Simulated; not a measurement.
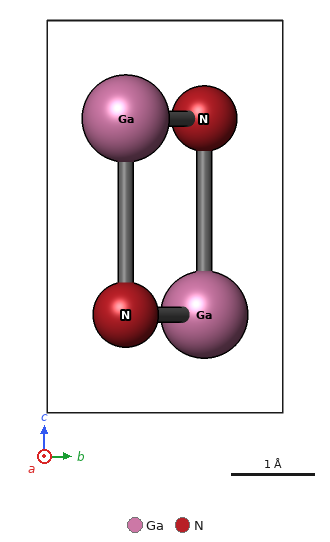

Fig. 1: The structure as given in the input (ball-and-stick view of the cell of the calculation, along the a axis).

## Wannier-function calculation of GaN

System: GaN (P6₃/mmc, 4 atoms in the cell).
Method: maximally localised Wannier functions of PBE bands, plane waves, PAW, no spin polarisation.

The structure was built on a prototype by a generator. The geometry comes from this level: r2SCAN. It belongs to a series of runs on one base structure; here: anion s p.

**Input**
```yaml
crystal:
  lattice:
    - [3.3000346593, 0.0, 0.0]
    - [-1.6500173297, 2.8579138483, 0.0]
    - [0.0, 0.0, 4.7558752947]
  atoms:
    - { symbol: Ga, position: [0.3333333333, 0.6666666667, 0.25] }
    - { symbol: Ga, position: [0.6666666667, 0.3333333333, 0.75] }
    - { symbol: "N", position: [0.6666666667, 0.3333333333, 0.25] }
    - { symbol: "N", position: [0.3333333333, 0.6666666667, 0.75] }
kpoints:
  mp_grid: { grid: [9, 9, 4] }
  band_path:
    path:
      - [[0.0, 0.0, 0.0], [0.5, -4.646583843822e-17, 1.172874438409e-33], [0.3333333333333, 0.3333333333333, 1.093578496388e-33], [0.0, 0.0, 0.0], [-1.326338648621e-50, -1.569806903185e-51, 0.5], [0.5, -4.646583843822e-17, 0.5], [0.3333333333333, 0.3333333333333, 0.5], [-1.326338648621e-50, -1.569806903185e-51, 0.5]]
      - [[0.5, -4.646583843822e-17, 0.5], [0.5, -4.646583843822e-17, 1.172874438409e-33]]
      - [[0.3333333333333, 0.3333333333333, 0.5], [0.3333333333333, 0.3333333333333, 1.093578496388e-33]]
    npoints: 10
hamiltonian:
  xc: pbe
scf:
  occupations: { method: fixed }
  n_extra_bands: 6
output:
  forces: false
  stress: false
  eigenvalues: true
  wannier:
    kmesh: [6, 6, 2]
    projections: [{ species: "N", l: s, shell: 2 }, { species: "N", l: p, shell: 2 }]
    minimise: true
    write_hr: true
    conv_tol: 1.0e-08
    max_iter: 3000
  write_density: true
  write_potential: true
  elf: true
  volumetric_format: npy
```

**File wannier.win**
```
! dft wannier90 interface
! projections by site (counted from 0) and shell: 2 2S, 3 2S, 2 2P, 3 2P
! states of the run's bands (counted from 1): 1-2, 13-18
! their least projectability: 0.3369
num_bands = 8
num_wann  = 8
num_iter  = 2000
conv_tol = 1e-8
conv_window = 5
guiding_centres = true
shell_list = 3 1
write_hr = true

begin unit_cell_cart
Ang
        3.300034659286764   2.8867601134134375e-11                      0.0
       -1.650017329668382       2.8579138482970285                      0.0
                      0.0                      0.0             4.7558752947
end unit_cell_cart

begin atoms_frac
Ga        0.3333333333333333       0.6666666666666666                     0.25
Ga        0.6666666666666666       0.3333333333333333                     0.75
N         0.6666666666666666       0.3333333333333333                     0.25
N         0.3333333333333333       0.6666666666666666                     0.75
end atoms_frac

mp_grid = 6 6 2
```

Launched with:
```bash
dft run input.yaml --threads 4 --pin off --max-ram 3686MiB --backend cpu --events-out ev --progress --plain --runs-dir out
```

**The program's output**
```
scf.n_extra_bands = 6 over 18 filled bands (N_el = 36.0): the run solves 24 bands
Engine: dft, x86_64-unknown-linux-gnu
Pseudopotentials: kind: paw
Pseudopotential: Ga, paw, valence charge 13, recommended cutoff 420 eV (normal), Ga.paw
Pseudopotential: N, paw, valence charge 5, recommended cutoff 420 eV (normal), N.paw
Functional definition: PBE
  parameter kappa = 0.804
  parameter beta = 0.06672455060314922
  exchange = pbe_x(kappa = kappa, mu = beta*pi^2/3)
  correlation = pbe_c(beta = beta)
Crystal: 4 atoms, lattice volume = 44.854 Å³
Basis set: ecut = 420 eV, 915 PW (Γ)
Bands: 24, of which v1, the nominal top of the filled ones, is band 18 counted from 1 (17 counted from 0)
Symmetry: 24 space group operations
Space group: P63/mmc (ITA 194), of the structure as read, at distance tolerance 3.6e-5 Å
k-points: 36 of 324
Non-local potential: Ga, projectors of the file, l = 0: 2, l = 1: 2, l = 2: 3, l = 3: 1
Non-local potential: N, projectors of the file, l = 0: 2, l = 1: 2, l = 2: 1
PAW form: soft (Blöchl's): semilocal exchange-correlation on the pseudo side does not see the compensation charge
PAW one-centre angular grid: Ga, 590 points (default); XC on 64 Gauss nodes
PAW one-centre angular grid: N, 110 points (default); XC on 64 Gauss nodes
Initial density: superposition of atomic densities (neutral atoms: chi_scale 0, normalization atom), corrected by the library's trained network
Initial wavefunctions: pseudopotential atomic-orbital guess
Functional: x = pbe(κ = 0.804, μ = 0.2195149727645171), c = pbe(β = 0.06672455060314922)
SCF iter   1: F=—  HF=-8334.862970 eV  |F-HF|=—  |Δ(HF+E_count)|=         —  Δρ=3.25e-3  dr2=4.42e-3  ethr=1.77e-3  ⟨swp⟩=4.2  Hψ=3044  notcnv=0  defer=110
preconditioner: auto → Resta (q_TF=auto, 2.630 Å⁻¹)  ε∞=4.6  [insulator: Δε(μ)=1.471 eV  Ē_g=17.621 eV  n_scr=20 (ndim 8)  ℏωp=33.3 eV  f_vac=0.014  ε∞_Penn≈4.6]
SCF iter   2: F=—  HF=-8334.862904 eV  |F-HF|=—  |Δ(HF+E_count)|=   6.65e-5  Δρ=1.01e-3  dr2=3.28e-4  ethr=1.23e-5  ⟨swp⟩=2.0  Hψ=1616  notcnv=0  defer=143
SCF iter   3: F=—  HF=-8334.863271 eV  |F-HF|=—  |Δ(HF+E_count)|=   3.67e-4  Δρ=5.36e-4  dr2=1.17e-4  ethr=9.11e-7  ⟨swp⟩=2.0  Hψ=1051  notcnv=0  defer=134
SCF iter   4: F=—  HF=-8334.863483 eV  |F-HF|=—  |Δ(HF+E_count)|=   2.11e-4  Δρ=1.22e-4  dr2=8.53e-6  ethr=3.25e-7  ⟨swp⟩=2.4  Hψ=1483  notcnv=0  defer=137
SCF iter   5: F=—  HF=-8334.863489 eV  |F-HF|=—  |Δ(HF+E_count)|=   6.38e-6  Δρ=8.33e-5  dr2=1.93e-6  ethr=2.37e-8  ⟨swp⟩=2.0  Hψ=1431  notcnv=0  defer=67
SCF iter   6: F=—  HF=-8334.863491 eV  |F-HF|=—  |Δ(HF+E_count)|=   1.85e-6  Δρ=1.97e-5  dr2=1.20e-7  ethr=5.35e-9  ⟨swp⟩=2.0  Hψ=1409  notcnv=0  defer=67
SCF iter   7: F=-8334.863491 eV  HF=-8334.863491 eV  |F-HF|=4.18e-10  |Δ(HF+E_count)|=   1.19e-7  Δρ=2.63e-6  dr2=2.41e-9  ethr=2.78e-10  ⟨swp⟩=7.6  Hψ=3584  notcnv=0
SCF 1 converged in 7 iterations: F = -8334.863491 eV  dr2 = 2.41e-9
  greatest PAW one-centre occupation: 0.996 electrons in one spin orbital (limit 2), on the Ga atom at site 1 (counted from 0), in its partial waves of l = 2
```

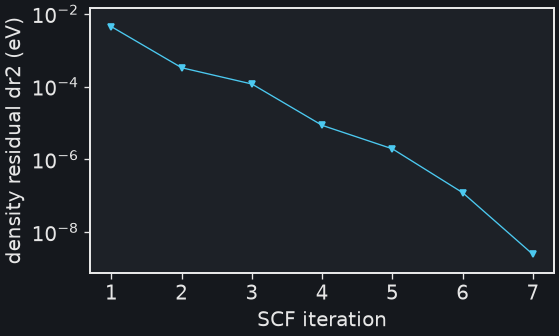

Fig. 2: Convergence of the self-consistent field: density residual dr2 against the SCF iteration. The residual falls at every step.

```
NSCF: frozen V_eff on 93 k-points
NSCF: frozen V_eff on 18 k-points
the Wannier pass solved 18 of the 72 points of its mesh, and has the states at the others by symmetry: states obtained by the crystal's operations at points that were solved too leave a residual of 3.65e-13 eV (read by the count's bands and the next), within 8.33e-6 eV
SCF converged after 7 iterations
Free energy (F): -8334.863491 eV
Harris-Foulkes:  -8334.863491 eV  (|F-HF|=4.18e-10)
Internal energy: -8334.863491 eV  (E = F + TS)
E sigma→0 (E₀):  -8334.863491 eV
Fermi energy:    10.582420 eV
--- Per-component energies (eV) ---
  E_band       = -1.953787
  E_kinetic    = 494.913739
  E_local      = -3860.810531  (includes V_loc(G=0)·N_el)
  E_nonlocal   = 950.039917
  E_hartree    = 1779.633821
  E_xc         = -257.405799
  E_vxc        = -268.089815  (∫ρ·V_xc dr)
  E_paw        = -4242.164457  (= ΣΔE_a)
  E_vpaw       = -877.275077  (= ΣTr[D̂ρ^β])
  E_aug_tail   = 0.000088  (compensation charges beyond the density's cutoff)
  E_ewald      = -3199.070269
  E_smearing   = -0.000000  (= −TS)
  E_closure    = -0.000000  (closes the sum)
  Σ components = -8334.863491   (vs F -8334.863491, Δ=0.00e0)
--- Band table (eV; the first three rows and the last of 36) ---
  k-point 0: bands = ["-6.1437", "-5.2352", "-3.6569", "-3.6569", "-3.6485", "-3.6485", "-3.4704", "-3.4704", "-3.4110", "-3.3170", "-3.3170", "-1.3496", "3.9836", "8.4830", "8.4830", "9.6556", "9.6556", "10.5824", "12.0408", "12.6435", "18.9038", "18.9038", "20.2070", "20.9409"]
  k-point 1: bands = ["-5.9330", "-5.2735", "-3.6728", "-3.6728", "-3.6619", "-3.6619", "-3.4316", "-3.4316", "-3.3597", "-3.3281", "-3.3281", "-2.0672", "5.0945", "8.6586", "8.6586", "9.1404", "9.4928", "9.4928", "13.1338", "13.4235", "18.9127", "18.9127", "19.4389", "20.2693"]
  k-point 2: bands = ["-5.5059", "-5.5059", "-3.6800", "-3.6800", "-3.6800", "-3.6800", "-3.3681", "-3.3681", "-3.3681", "-3.3681", "-3.0048", "-3.0048", "7.1450", "7.1450", "9.0808", "9.0808", "9.0808", "9.0808", "14.1503", "14.1503", "18.4723", "18.4723", "19.3128", "19.3128"]
  k-point 35: bands = ["-4.8491", "-4.8491", "-3.6383", "-3.6383", "-3.4531", "-3.4531", "-3.4303", "-3.4303", "-3.4068", "-3.4068", "-1.6319", "-1.6319", "3.4444", "3.4444", "5.3933", "5.3933", "10.0105", "10.0105", "16.1251", "16.1251", "18.1592", "18.1592", "18.6591", "18.6591"]
Wannier search: line search 1 of at most 3000: gauge-dependent spread (as the search counts it) 1.0664048 Å², largest recent change 4.3e-1 Å² and fall left 1.2e-3 Å² against conv_tol 1.0e-8 Å², 0 stops escaped
```

**File v_z.tsv**
```
# z_ang	v_es[eV]	v_tot[eV]
# format = dft-planar-average/11
# xc	pbe
# density_cutoff_ev	1680
# datasets	Ga=:simpson_from_first_knot:soft	N=:simpson_from_first_knot:soft
# lattice	3.300034659	0.000000000	0.000000000
# lattice	-1.650017330	2.857913848	0.000000000
# lattice	0.000000000	0.000000000	4.755875295
# sites	4
# site	31	-0.000000000	1.905275899	1.188968824
# site	31	1.650017330	0.952637949	3.566906471
# site	7	1.650017330	0.952637949	1.188968824
# site	7	-0.000000000	1.905275899	3.566906471
0.000000	1.192568e1	3.740610e0
0.148621	1.162660e1	3.402965e0
0.297242	1.058815e1	1.840307e0
0.445863	8.757255e0	-1.062416e0
0.594484	6.129765e0	-4.975023e0
0.743106	3.048677e0	-9.316404e0
0.891727	1.668246e-1	-1.315182e1
1.040348	-1.885083e0	-1.577780e1
1.188969	-2.619528e0	-1.669412e1
1.337590	-1.885083e0	-1.577780e1
1.486211	1.668246e-1	-1.315182e1
1.634832	3.048677e0	-9.316404e0
1.783453	6.129765e0	-4.975023e0
1.932074	8.757255e0	-1.062416e0
2.080695	1.058815e1	1.840307e0
2.229317	1.162660e1	3.402965e0
2.377938	1.192568e1	3.740610e0
2.526559	1.162660e1	3.402965e0
2.675180	1.058815e1	1.840307e0
2.823801	8.757255e0	-1.062416e0
2.972422	6.129765e0	-4.975023e0
3.121043	3.048677e0	-9.316404e0
3.269664	1.668246e-1	-1.315182e1
3.418285	-1.885083e0	-1.577780e1
3.566906	-2.619528e0	-1.669412e1
3.715528	-1.885083e0	-1.577780e1
3.864149	1.668246e-1	-1.315182e1
4.012770	3.048677e0	-9.316404e0
4.161391	6.129765e0	-4.975023e0
4.310012	8.757255e0	-1.062416e0
4.458633	1.058815e1	1.840307e0
4.607254	1.162660e1	3.402965e0
```

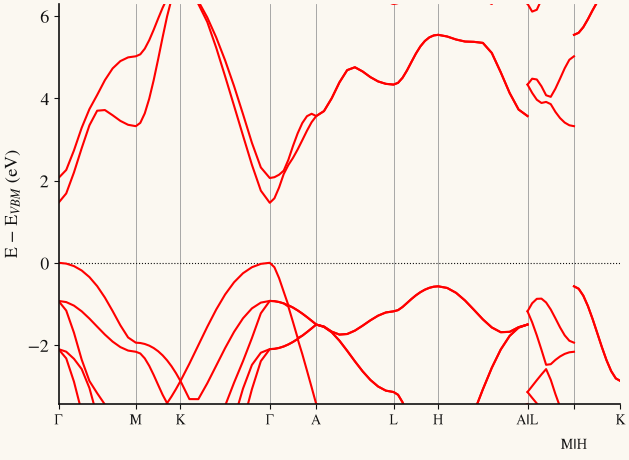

Fig. 3: Band structure along Γ–M–K–Γ–A–L–H–A|L–M|H–K, with energies from the valence-band top. There is a gap of 1.46 eV on this path, direct, at Γ.

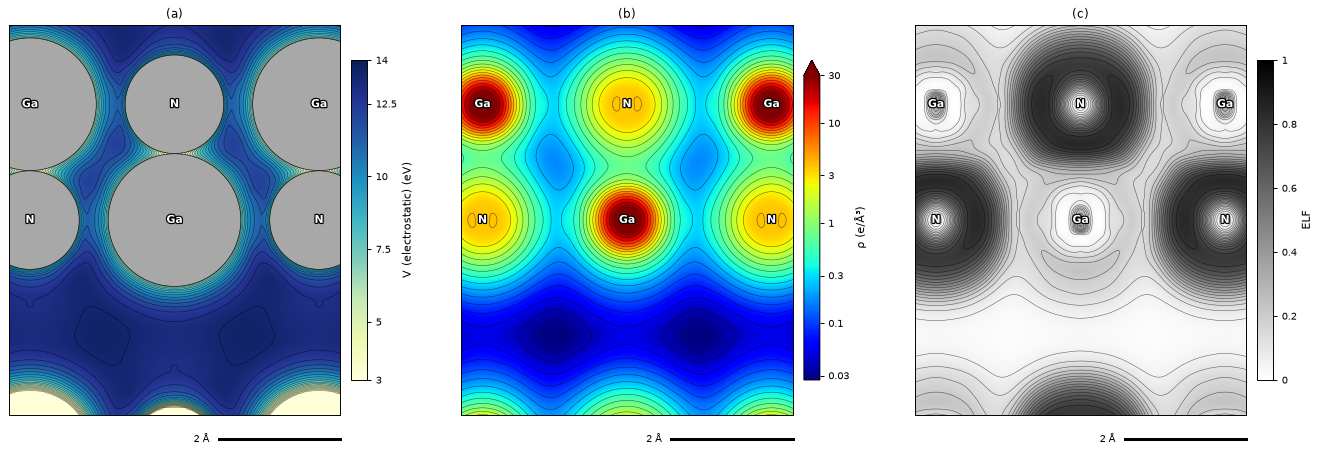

Fig. 4: (a) electrostatic potential (local pseudopotential plus Hartree) felt by an electron; (b) valence pseudo-density; (c) electron localisation function on the (110) plane of the conventional cell. Grey discs, where drawn, cover atomic cores. The plane passes through Ga and N nuclei. Ga–N (1.91 Å): the density is about 0.8 e/Å³ at the midpoint; the ELF is about 0.50 at the midpoint. Away from the nuclei the density in this plane falls to 0.03 e/Å³ at its lowest. Outside the cores the potential energy rises away from the atoms and is highest about 2.2 Å from the nearest atoms; outside the discs it spans about 10 eV, and its zero is arbitrary. The plotted fields are those of the smooth pseudo-waves, so they aren't physical inside the PAW spheres.

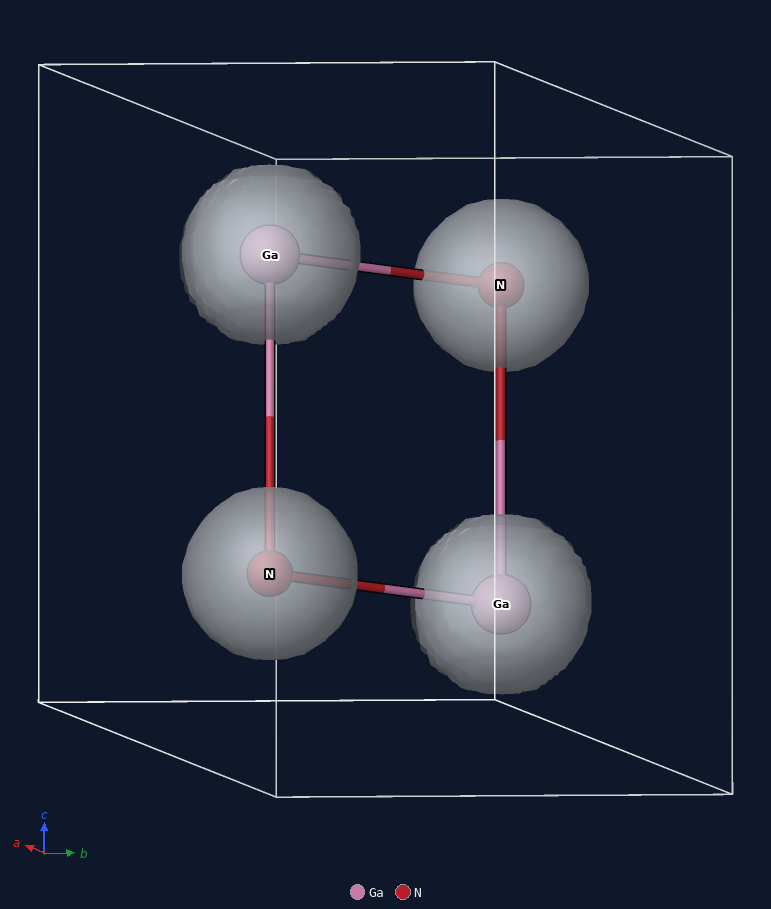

Fig. 5: Isosurface of the valence charge density (pseudo) at 1.5 e/Å³ (grey), seen at an oblique angle. Sticks mark near contacts. The outline is the cell set on symmetry axes. At this value the density breaks into separate islands; it holds about 60 % of the electrons treated as valence (semicore included). It is pinched off along the Ga–N (1.91 Å) contacts. On the grid the lowest density along these lines, outside the cores, is 0.79 e/Å³ (Ga–N, 1.91 Å).

**Results in brief**

| quantity | value |
| --- | --- |
| outcome | converged |
| space group (tolerance 0.01 Å) | P6₃/mmc (194) |
| electrons treated | 36 |
| free energy | −8334.8635 eV |
| total spread of the Wannier functions | 12.608 Å² |
| Fermi energy | 10.582 eV |
| gap on the k-point mesh | 1.46 eV |
| hardware | 4 threads of Intel Xeon @ 2.50GHz (Skylake/Cascade Lake), 189 GiB of memory available, shared host |
| wall time | 5.8 s (CPU time 12 s) |
| peak memory | 0.36 GiB |
